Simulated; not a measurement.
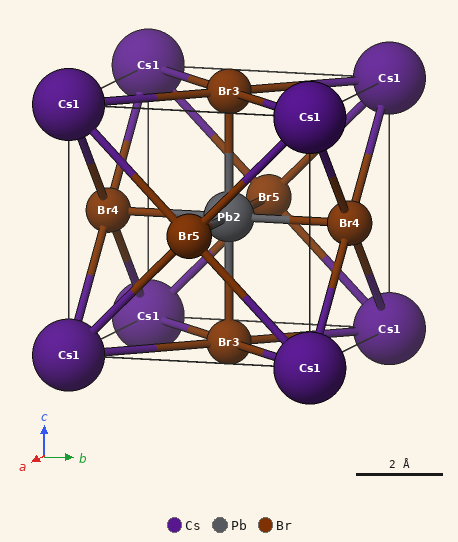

The structure as given in the input (ball-and-stick view of the cell of the calculation, seen slightly off an axis; atoms are numbered from 1 in the order of the input). Near neighbours in the crystal (not all of them lie inside the picture): Cs has 12 Br at 4.20 Å; Pb has 6 Br at 2.97 Å; Br has 4 Cs at 4.20 Å and 2 Pb at 2.97 Å.

## Band-structure calculation, with input and output: CsPbBr3

The run: band-structure calculation of CsPbBr3 (Pm-3m, 5 atoms in the cell). Method and program: DFT, LDA, plane waves, PAW, no spin polarisation.

The structure was built on a prototype by a generator; it need not be a known phase. The geometry comes from this level: r2SCAN. Figures and captions count atoms from 1; the log counts them from 0 in places.

Log
```
scf.n_extra_bands = 5 over 22 filled bands (N_el = 44.0): the run solves 27 bands
Engine: dft, aarch64-unknown-linux-gnu
Pseudopotentials: kind: paw
Pseudopotential: Cs, paw, valence charge 9, recommended cutoff 420 eV (normal), Cs.paw
Pseudopotential: Pb, paw, valence charge 14, recommended cutoff 420 eV (normal), Pb.paw
Pseudopotential: Br, paw, valence charge 7, recommended cutoff 420 eV (normal), Br.paw
Functional definition: SPW92
  exchange = slater_x
  correlation = pw_c
Crystal: 5 atoms, lattice volume = 209.898 Å³
Basis set: ecut = 420 eV, 4067 PW (Γ)
Bands: 27, of which v1, the nominal top of the filled ones, is band 22 counted from 1 (21 counted from 0)
Symmetry: 48 space group operations
Space group: Pm-3m (ITA 221), of the structure as read, at distance tolerance 5.9e-5 Å
k-points: 10 of 64
Non-local potential: Cs, projectors of the file, l = 0: 3, l = 1: 2, l = 2: 2, l = 3: 2
Non-local potential: Pb, projectors of the file, l = 0: 2, l = 1: 2, l = 2: 2, l = 3: 2
Non-local potential: Br, projectors of the file, l = 0: 2, l = 1: 2, l = 2: 2
PAW form: soft (Blöchl's): semilocal exchange-correlation on the pseudo side does not see the compensation charge
PAW frozen core: Cs, regenerated for the run's functional, and the local potential with it (the file was generated under x = pbe(κ = 0.804, μ = 0.2195149727645171), c = pbe(β = 0.06672455060314922))
PAW frozen core: Pb, regenerated for the run's functional, and the local potential with it (the file was generated under x = pbe(κ = 0.804, μ = 0.2195149727645171), c = pbe(β = 0.06672455060314922))
PAW frozen core: Br, regenerated for the run's functional, and the local potential with it (the file was generated under x = pbe(κ = 0.804, μ = 0.2195149727645171), c = pbe(β = 0.06672455060314922))
PAW one-centre angular grid: Cs, 194 points (default); XC on 64 Gauss nodes
PAW one-centre angular grid: Pb, 590 points (default); XC on 64 Gauss nodes
PAW one-centre angular grid: Br, 110 points (default); XC on 64 Gauss nodes
Initial density: superposition of atomic densities (neutral atoms: chi_scale 0, normalization atom), corrected by the library's trained network
Initial wavefunctions: pseudopotential atomic-orbital guess
Functional: x = slater, c = lda
SCF iter   1: F=—  HF=-25194.818895 eV  |F-HF|=—  |Δ(HF+E_count)|=         —  Δρ=3.54e-3  dr2=1.82e-2  ethr=1.77e-3  ⟨swp⟩=5.2  Hψ=1153  notcnv=0  defer=23
preconditioner: auto → Resta (q_TF=auto, 2.103 Å⁻¹)  ε∞=2.8  [insulator: Δε(μ)=1.496 eV  Ē_g=12.469 eV  n_scr=26 (ndim 8)  ℏωp=16.6 eV  f_vac=0.061  ε∞_Penn≈2.8]
SCF iter   2: F=—  HF=-25194.814774 eV  |F-HF|=—  |Δ(HF+E_count)|=   4.12e-3  Δρ=1.88e-3  dr2=5.37e-3  ethr=4.13e-5  ⟨swp⟩=2.1  Hψ=530  notcnv=0  defer=27
SCF iter   3: F=—  HF=-25194.813566 eV  |F-HF|=—  |Δ(HF+E_count)|=   1.21e-3  Δρ=2.13e-4  dr2=1.08e-4  ethr=1.22e-5  ⟨swp⟩=2.7  Hψ=492  notcnv=0  defer=27
SCF iter   4: F=—  HF=-25194.813572 eV  |F-HF|=—  |Δ(HF+E_count)|=   6.57e-6  Δρ=1.05e-4  dr2=2.43e-5  ethr=2.46e-7  ⟨swp⟩=2.0  Hψ=471  notcnv=0  defer=27
SCF iter   5: F=—  HF=-25194.813565 eV  |F-HF|=—  |Δ(HF+E_count)|=   7.62e-6  Δρ=1.70e-5  dr2=1.16e-6  ethr=5.53e-8  ⟨swp⟩=2.0  Hψ=454  notcnv=0  defer=23
SCF iter   6: F=-25194.813565 eV  HF=-25194.813565 eV  |F-HF|=2.78e-8  |Δ(HF+E_count)|=   4.67e-7  Δρ=4.81e-6  dr2=8.44e-8  ethr=2.27e-10  ⟨swp⟩=17.2  Hψ=2703  notcnv=0
SCF 1 converged in 6 iterations: F = -25194.813565 eV  dr2 = 8.44e-8
  greatest PAW one-centre occupation: 0.982 electrons in one spin orbital (limit 2), on the Pb atom at site 1 (counted from 0), in its partial waves of l = 2
```

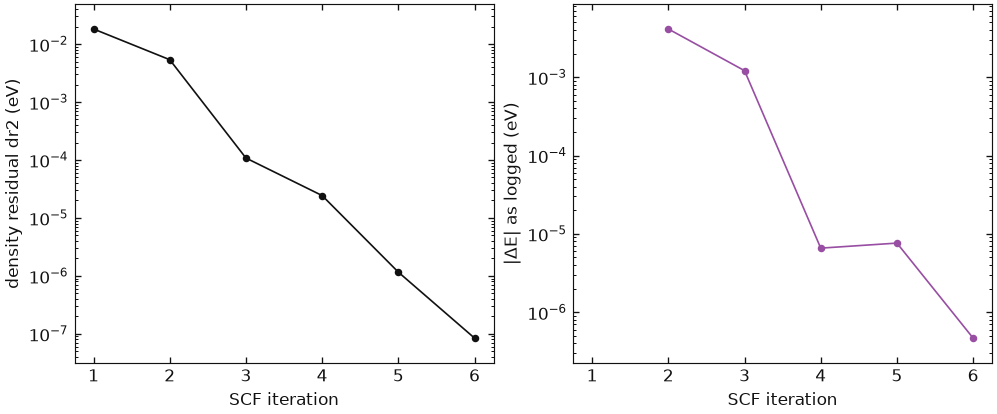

Convergence of the self-consistent field: density residual dr2 and size of the energy change against the SCF iteration. The residual falls at every step.

```
NSCF: frozen V_eff on 4 k-points
SCF converged after 6 iterations
Free energy (F): -25194.813565 eV
Harris-Foulkes:  -25194.813565 eV  (|F-HF|=2.78e-8)
Internal energy: -25194.813565 eV  (E = F + TS)
E sigma→0 (E₀):  -25194.813565 eV
Fermi energy:    2.959890 eV
--- Per-component energies (eV) ---
  E_band       = -266.787182
  E_kinetic    = 829.404664
  E_local      = -2711.396507  (includes V_loc(G=0)·N_el)
  E_nonlocal   = 601.820498
  E_hartree    = 989.395097
  E_xc         = -1175.186510
  E_vxc        = -573.983943  (∫ρ·V_xc dr)
  E_paw        = -21484.819946  (= ΣΔE_a)
  E_vpaw       = -391.424511  (= ΣTr[D̂ρ^β])
  E_aug_tail   = 0.000045  (compensation charges beyond the density's cutoff)
  E_ewald      = -2244.843281
  E_core_change = 0.812377  (= ΣΔE_core)
  E_smearing   = -0.000000  (= −TS)
  E_closure    = -0.000000  (closes the sum)
  Σ components = -25194.813565   (vs F -25194.813565, Δ=0.00e0)
--- Forces (eV/Å), atoms counted from 1 ---
  atom   1  Cs    -0.00000000     0.00000000    -0.00000000
  atom   2  Pb     0.00000000    -0.00000000     0.00000000
  atom   3  Br    -0.00000000    -0.00000000     0.00000000
  atom   4  Br     0.00000000    -0.00000000     0.00000000
  atom   5  Br     0.00000000     0.00000000     0.00000000
  max |Σ_I F_I| component: 1.20e-28 eV/Å
--- Stress (GPa, compression-positive) ---
       -1.731383       0.000000      -0.000000
       -0.000000      -1.731383       0.000000
        0.000000       0.000000      -1.731383
  P = ⅓ Tr σ = -1.7314 GPa (-17.314 kbar)
--- Band table (eV; the first three rows and the last of 10) ---
  k-point 0: bands = ["-18.2978", "-13.6807", "-13.6807", "-13.5369", "-13.5369", "-13.5369", "-11.5570", "-10.9118", "-10.9118", "-5.0130", "-5.0130", "-5.0130", "-4.0518", "-1.0549", "-1.0549", "-1.0549", "1.1016", "1.1016", "1.1016", "1.2046", "1.2046", "1.2046", "5.8237", "7.0929", "7.0929", "7.8888", "7.8888"]
  k-point 1: bands = ["-18.2974", "-13.6806", "-13.6537", "-13.5374", "-13.5374", "-13.5369", "-11.4936", "-11.0225", "-10.9109", "-5.0092", "-5.0073", "-5.0073", "-4.4333", "-1.0109", "-1.0109", "-0.1788", "1.0342", "1.0342", "1.0355", "1.1495", "1.1495", "1.1989", "6.3798", "7.1491", "7.4665", "7.5292", "8.0867"]
  k-point 2: bands = ["-18.2969", "-13.6806", "-13.6262", "-13.5378", "-13.5378", "-13.5369", "-11.3633", "-11.2013", "-10.9101", "-5.0054", "-5.0016", "-5.0016", "-4.7108", "-0.9638", "-0.9638", "0.4317", "0.9540", "0.9540", "0.9725", "1.1062", "1.1062", "1.6790", "5.4863", "7.3006", "7.8887", "8.0966", "8.1601"]
  k-point 9: bands = ["-18.2955", "-13.5941", "-13.5941", "-13.5386", "-13.5386", "-13.5386", "-11.1982", "-11.1982", "-11.1982", "-5.8280", "-5.0453", "-5.0453", "-5.0453", "0.3968", "0.3968", "0.3968", "0.9548", "0.9548", "1.5709", "1.5709", "1.5709", "2.9599", "4.4792", "4.4792", "4.4792", "7.3648", "8.1869"]
```

File bands.tsv
```
# k_distance	band_0	band_1	band_2	band_3	band_4	band_5	band_6	band_7	band_8	band_9	band_10	band_11	band_12	band_13	band_14	band_15	band_16	band_17	band_18	band_19	band_20	band_21	band_22	band_23	band_24	band_25	band_26
# fermi_ev = 2.959890
# lock_threshold_ev = 1e-6
# [0, 0, 0] at k_distance = 0.000000
# [0, 0.5, 0] at k_distance = 0.528624
# [0.5, 0.5, 0] at k_distance = 1.057248
# [0.5, 0.5, 0.5] at k_distance = 1.585872
# levels_relative_to = fermi_ev
# free_energy_ev = -25194.813565
# largest_residual_norms_ev = 1.401e-3 5.001e-4 1.673e-3 4.350e-4 5.284e-4 1.576e-3 1.179e-3 1.283e-3 1.783e-3 1.795e-3 7.725e-4 1.575e-3 1.496e-3 6.040e-4 6.222e-4 1.154e-3 7.391e-4 7.677e-4 2.418e-3 2.045e-3 2.163e-3 1.193e-3 9.082e-4 1.281e-3 1.545e-3 1.021e-3 1.457e-3
0.000000	-21.257720	-16.640552	-16.640552	-16.496821	-16.496821	-16.496821	-14.516842	-13.871642	-13.871642	-7.972846	-7.972846	-7.972846	-7.011686	-4.014749	-4.014749	-4.014749	-1.858245	-1.858245	-1.858245	-1.755330	-1.755330	-1.755330	2.863840	4.132995	4.132995	4.928958	4.928958
0.528624	-21.256839	-16.640471	-16.586066	-16.497671	-16.497671	-16.496808	-14.323228	-14.161156	-13.870037	-7.965270	-7.961514	-7.961514	-7.670645	-3.923693	-3.923693	-2.528141	-2.005859	-2.005859	-1.987373	-1.853684	-1.853684	-1.280864	2.526431	4.340671	4.928850	5.136717	5.200189
1.057248	-21.256079	-16.614579	-16.554004	-16.498498	-16.497649	-16.497649	-14.161862	-14.161862	-14.104984	-8.247569	-7.984108	-7.984108	-7.952953	-3.783134	-2.754432	-2.164435	-2.164435	-2.077794	-2.077794	-2.011224	-1.400683	-0.630609	2.058237	2.058237	4.790190	5.169836	5.431839
1.585872	-21.255420	-16.553978	-16.553978	-16.498499	-16.498499	-16.498499	-14.158132	-14.158132	-14.158132	-8.787852	-8.005208	-8.005208	-8.005208	-2.563060	-2.563060	-2.563060	-2.005053	-2.005053	-1.389019	-1.389019	-1.389019	0.000000	1.519282	1.519282	1.519282	4.404871	5.226993
```

File rho_z.tsv
```
# z_ang	rho[e/angstrom^3]
# format = dft-planar-average/11
# lattice	5.942961456	0.000000000	0.000000000
# lattice	0.000000000	5.942961456	0.000000000
# lattice	0.000000000	0.000000000	5.942961456
# sites	5
# site	55	0.000000000	0.000000000	0.000000000
# site	82	2.971480728	2.971480728	2.971480728
# site	35	2.971480728	2.971480728	0.000000000
# site	35	2.971480728	0.000000000	2.971480728
# site	35	0.000000000	2.971480728	2.971480728
0.000000	2.436078e-1
0.148574	2.430649e-1
0.297148	2.391737e-1
0.445722	2.258569e-1
0.594296	1.981658e-1
0.742870	1.589679e-1
0.891444	1.180440e-1
1.040018	8.449494e-2
1.188592	6.213401e-2
1.337166	5.071622e-2
1.485740	4.907204e-2
1.634314	5.695208e-2
1.782888	7.568248e-2
1.931462	1.082980e-1
2.080037	1.589216e-1
2.228611	2.300275e-1
2.377185	3.164599e-1
2.525759	4.045370e-1
2.674333	4.803430e-1
2.822907	5.333386e-1
2.971481	5.529077e-1
3.120055	5.333386e-1
3.268629	4.803430e-1
3.417203	4.045370e-1
3.565777	3.164599e-1
3.714351	2.300275e-1
3.862925	1.589216e-1
4.011499	1.082980e-1
4.160073	7.568248e-2
4.308647	5.695208e-2
4.457221	4.907204e-2
4.605795	5.071622e-2
4.754369	6.213401e-2
4.902943	8.449494e-2
5.051517	1.180440e-1
5.200091	1.589679e-1
5.348665	1.981658e-1
5.497239	2.258569e-1
5.645813	2.391737e-1
5.794387	2.430649e-1
```

File v_z.tsv
```
# z_ang	v_es[eV]	v_tot[eV]
# format = dft-planar-average/11
# xc	lda
# density_cutoff_ev	1680
# datasets	Cs=:simpson_from_first_knot:soft:shift=-2374206	Pb=:simpson_from_first_knot:soft:shift=-2391751	Br=:simpson_from_first_knot:soft:shift=-1172061
# lattice	5.942961456	0.000000000	0.000000000
# lattice	0.000000000	5.942961456	0.000000000
# lattice	0.000000000	0.000000000	5.942961456
# sites	5
# site	55	0.000000000	0.000000000	0.000000000
# site	82	2.971480728	2.971480728	2.971480728
# site	35	2.971480728	2.971480728	0.000000000
# site	35	2.971480728	0.000000000	2.971480728
# site	35	0.000000000	2.971480728	2.971480728
0.000000	-9.210235e-1	-1.017716e1
0.148574	-7.104982e-1	-9.839229e0
0.297148	-7.849003e-2	-8.858924e0
0.445722	9.648053e-1	-7.330924e0
0.594296	2.330150e0	-5.442980e0
0.742870	3.784862e0	-3.484472e0
0.891444	5.028140e0	-1.779740e0
1.040018	5.921764e0	-4.939768e-1
1.188592	6.498600e0	3.666239e-1
1.337166	6.800874e0	8.077149e-1
1.485740	6.889077e0	8.624548e-1
1.634314	6.779476e0	5.342940e-1
1.782888	6.445668e0	-1.967793e-1
1.931462	5.804353e0	-1.391670e0
2.080037	4.580653e0	-3.287424e0
2.228611	2.506601e0	-6.105825e0
2.377185	-1.291458e-1	-9.529761e0
2.525759	-2.656862e0	-1.287786e1
2.674333	-4.580389e0	-1.557653e1
2.822907	-5.732533e0	-1.729808e1
2.971481	-6.112102e0	-1.788707e1
3.120055	-5.732533e0	-1.729808e1
3.268629	-4.580389e0	-1.557653e1
3.417203	-2.656862e0	-1.287786e1
3.565777	-1.291458e-1	-9.529761e0
3.714351	2.506601e0	-6.105825e0
3.862925	4.580653e0	-3.287424e0
4.011499	5.804353e0	-1.391670e0
4.160073	6.445668e0	-1.967793e-1
4.308647	6.779476e0	5.342940e-1
4.457221	6.889077e0	8.624548e-1
4.605795	6.800874e0	8.077149e-1
4.754369	6.498600e0	3.666239e-1
4.902943	5.921764e0	-4.939768e-1
5.051517	5.028140e0	-1.779740e0
5.200091	3.784862e0	-3.484472e0
5.348665	2.330150e0	-5.442980e0
5.497239	9.648053e-1	-7.330924e0
5.645813	-7.849003e-2	-8.858924e0
5.794387	-7.104982e-1	-9.839229e0
```

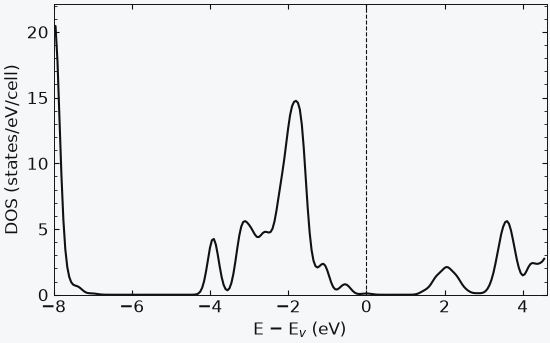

Density of states (the curve is built from the levels of the k mesh with Gaussians 0.3 eV wide, which also blur the band edges), with energies from the valence-band top. There is a gap of 1.52 eV on the k-point mesh. Small ripples come from the finite k-point mesh.

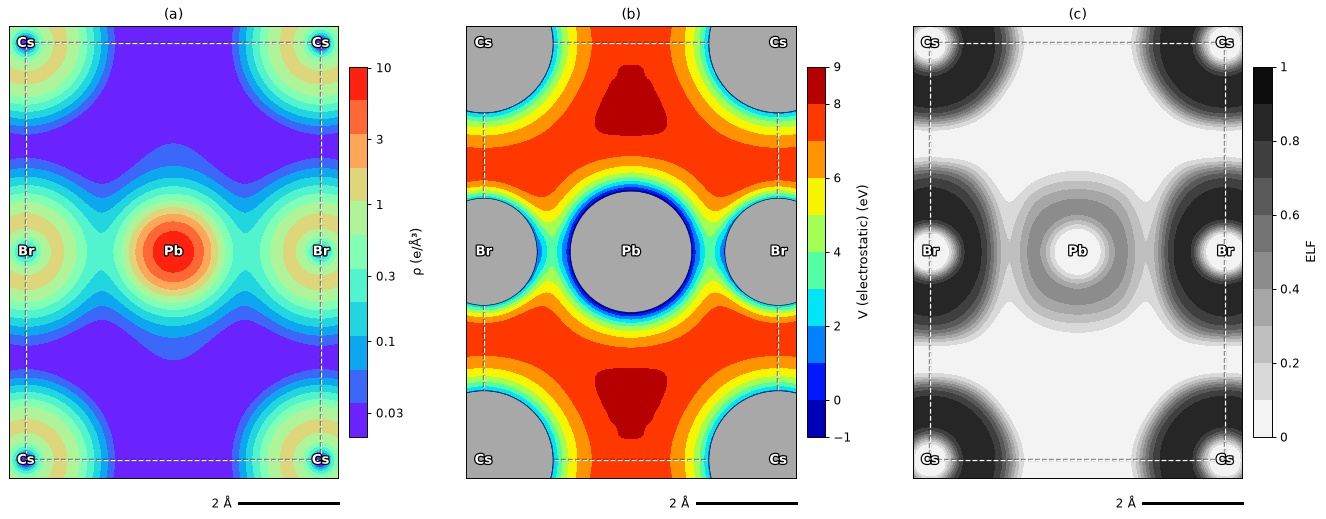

(a) valence charge density (pseudo); (b) electrostatic potential energy of an electron; (c) ELF on the (011̄) plane of the conventional cell. Grey discs, where drawn, cover atomic cores. The section cuts through Cs, Pb and Br sites. Pb–Br (2.97 Å): the density is about 0.23 e/Å³ at the midpoint; the ELF peaks at about 0.85 in the valence shell of Br, 0.8 Å from its nucleus, and drops to about 0.20 between the two atoms. Away from the nuclei the density in this plane falls to 0.004 e/Å³ at its lowest. The strong features right at Cs lie inside the PAW spheres (semicore, d or f shells) and say nothing about bonding. Outside the cores the potential energy rises away from the atoms and is highest about 2.2 Å from the nearest atoms; outside the discs it spans about 9 eV, and its zero is arbitrary. The plotted fields are those of the smooth pseudo-waves, so they aren't physical inside the PAW spheres.

The run was set up as follows.

Input file
```yaml
crystal:
  lattice:
    - [5.9429614561, 0.0, 0.0]
    - [0.0, 5.9429614561, 0.0]
    - [0.0, 0.0, 5.9429614561]
  atoms:
    - { symbol: Cs, position: [0.0, 0.0, 0.0] }
    - { symbol: Pb, position: [0.5, 0.5, 0.5] }
    - { symbol: Br, position: [0.5, 0.5, 0.0] }
    - { symbol: Br, position: [0.5, 0.0, 0.5] }
    - { symbol: Br, position: [0.0, 0.5, 0.5] }
kpoints:
  mp_grid: { grid: [4, 4, 4] }
  band_path:
    path: [[0.0, 0.0, 0.0], [0.0, 0.5, 0.0], [0.5, 0.5, 0.0], [0.5, 0.5, 0.5]]
    npoints: 1
hamiltonian:
  xc: lda
scf:
  occupations: { method: fixed }
  n_extra_bands: 5
output:
  forces: true
  stress: true
  eigenvalues: true
  write_density: true
  write_potential: true
  elf: true
  volumetric_format: npy
```

Launch command:
```bash
dft run input.yaml --threads 4 --pin off --max-ram 7372MiB --backend cpu --events-out ev --progress --plain --runs-dir out
```

Summary

```csv
quantity,value
outcome,converged
space group (tolerance 0.01 Å),Pm-3m (221)
electrons treated,44
free energy,−25194.8136 eV
Fermi energy,2.960 eV
gap on the k-point mesh,1.52 eV
pressure,−1.73 GPa
largest force (length of the vector),under 0.001 eV/Å
hardware,"4 threads of Arm Neoverse V2, 24 GiB of memory available, shared host"
wall time,1.7 s (CPU time 5.2 s)
peak memory,0.5 GiB
```

Spin–orbit coupling is left out, which matters for Pb.
